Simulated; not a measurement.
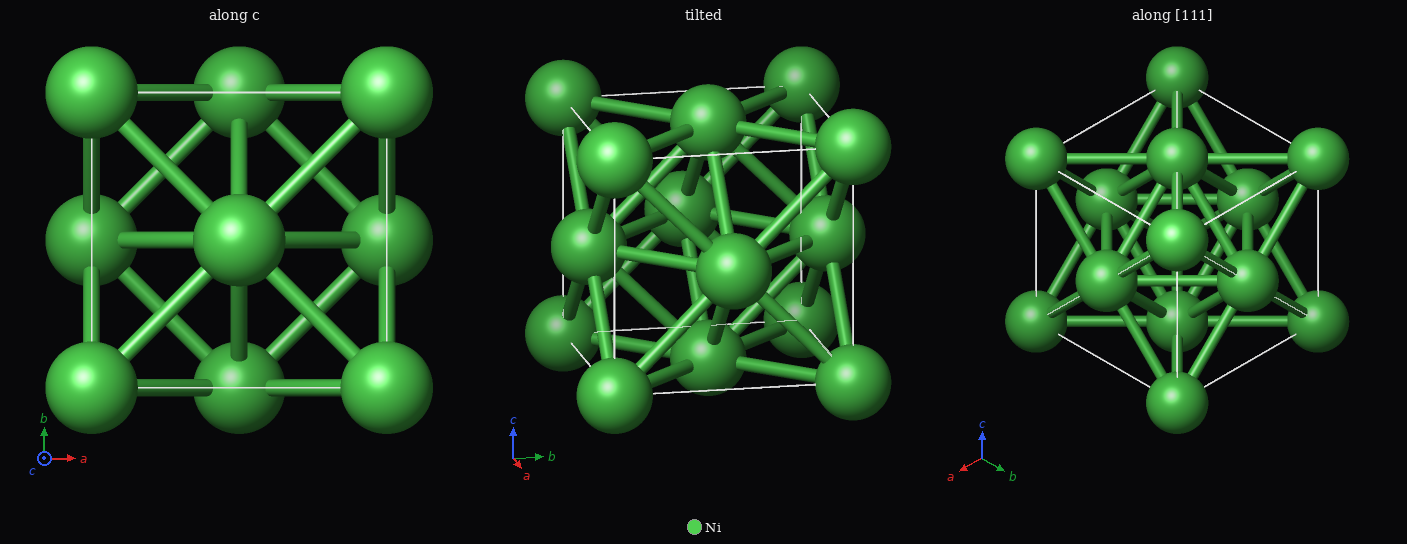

Shown here is a ball-and-stick view of the crystal, taken along the c axis, slightly off an axis and along [111]. The conventional unit cell is drawn as a box.

Unit-cell dimensions: a = 3.46 Å, b = 3.46 Å, c = 3.46 Å, α = 90.00°, β = 90.00°, γ = 90.00°.

Pairs joined by sticks: Ni–Ni up to 2.74 Å (cut-off distances).

### How many atoms belong to the cell?

4 (nickel), counting shared atoms by their share.

### Which Bravais lattice does it have?

Face-centred cubic.

### Determine the space group.

Fm-3m (No. 225), with Ni on 4a.

### Which prototype does it follow?

Face-centred cubic (Cu type).

### What extended units do the bonds make?

The bonds build a three-dimensional framework.

Starting structure: the standard structure of this element. The cell was then set to another volume. It was the input of a calculation with the program.

Run time: a run of the r2SCAN single point behind this needed 14 s on 2 threads (processor not recorded). The program was a development build.
